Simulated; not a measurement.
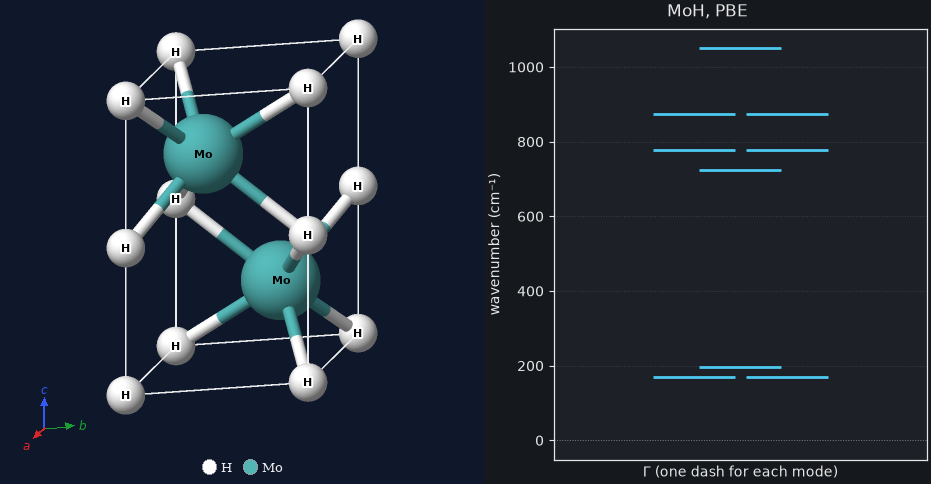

Plotted: zone-centre optical phonon frequencies (the three acoustic modes are left out) for MoH, space group P6_3/mmc (No. 194) (cell built by us, not taken from a database). The conventional cell is drawn beside the plot.

Structure:
```yaml
crystal:
  lattice:
    - [2.92734, 0.00000, 0.00000]
    - [-1.46367, 2.53515, 0.00000]
    - [0.00000, 0.00000, 4.75875]
  atoms:
    - { symbol: H, position: [0.00000, 0.00000, 0.00000] }
    - { symbol: H, position: [0.00000, 0.00000, 0.50000] }
    - { symbol: Mo, position: [0.33333, 0.66667, 0.25000] }
    - { symbol: Mo, position: [0.66667, 0.33333, 0.75000] }
```

Method: harmonic phonon frequencies at the zone centre with atoms at rest in the given cell, without the long-range term of polar modes, the three translations left out, imaginary frequencies are negative; plane waves with PAW datasets, Γ-centred k mesh. Level: PBE, no spin polarisation.

- wave cutoff: 420 eV
- k mesh: 18×18×10
- occupations: Fermi–Dirac
- smearing width: 0.15 eV
- pressure: 0 GPa
- phonon method: linear response

**Is the structure dynamically stable by these modes?**

No frequency is imaginary, so the structure is stable to these displacements (zone-boundary modes weren't tested here).

**What is the highest frequency?**

The highest mode lies at 1050.2 cm⁻¹.

Limits of the calculation: metal sensitive to the k mesh.

The computed values:

| frequency (cm⁻¹) |
| --- |
| 168.6 |
| 168.6 |
| 197.2 |
| 723.7 |
| 777.0 |
| 777.0 |
| 875.1 |
| 875.1 |
| 1050.2 |

The PBE phonon run behind this took 7.1 min (wall time) on one thread of Arm Neoverse N1, with a peak memory of 1.8 GiB. Command: `dft run input.yaml --threads 1 --pin off --max-ram 2560MiB --backend cpu --events-out ev --progress --plain --runs-dir out`. The host was shared, and the program was a development build.
